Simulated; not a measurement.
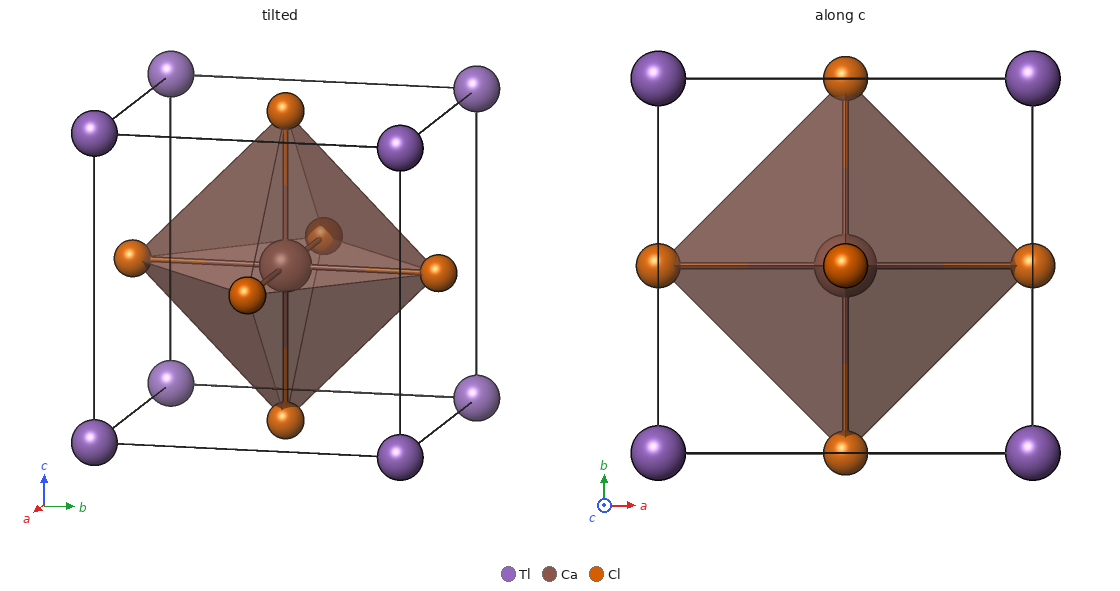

The figure gives a polyhedral picture of the atoms, viewed slightly off an axis and along the c axis. One conventional unit cell is framed, with atoms on its boundary repeated.

CaTlCl₃, cubic perovskite, space group Pm-3m (No. 221), a = 5.175 Å, b = 5.175 Å, c = 5.175 Å, α = 90.00°, β = 90.00°, γ = 90.00°. The structure was taken from a structure type filled with these elements by a generator (whether the compound takes this form wasn't checked). The cell was then strained or its atoms displaced on purpose. An electronic-structure calculation with the program was run on it.

This one geometry was computed with an electronic-structure code (DFT, plane waves, PAW) at three levels of theory: PBE, r2SCAN and HSE06. It was relaxed with r2SCAN and then strained.

> How does the band gap change with the level of theory?

PBE: a gap of 4.08 eV, indirect; r2SCAN: a gap of 4.57 eV, indirect; HSE06: a gap of 5.29 eV, indirect.

> Collect the results in a table.

| level | cutoff (eV) | k-mesh of the run's cell | gap (eV) | pressure (GPa) |
| --- | --- | --- | --- | --- |
| PBE | 420 | 6×6×6 | 4.08 | 4.2 |
| r2SCAN | 500 | 6×6×6 | 4.57 | 3.3 |
| HSE06 | 420 | 4×4×4 | 5.29 | 3.9 |

Gaps are taken on the k-mesh, the band path or extra points of each run.

Wall time of the runs with 5 atoms in the input: PBE single point, 2.4 s; r2SCAN single point, 5.3 s; HSE06 single point, 86 s. They ran on 4 threads of Intel Xeon Platinum 8488C (Sapphire Rapids). Each time covers all that its run computed. The hosts were shared with other jobs. The program was a development build.
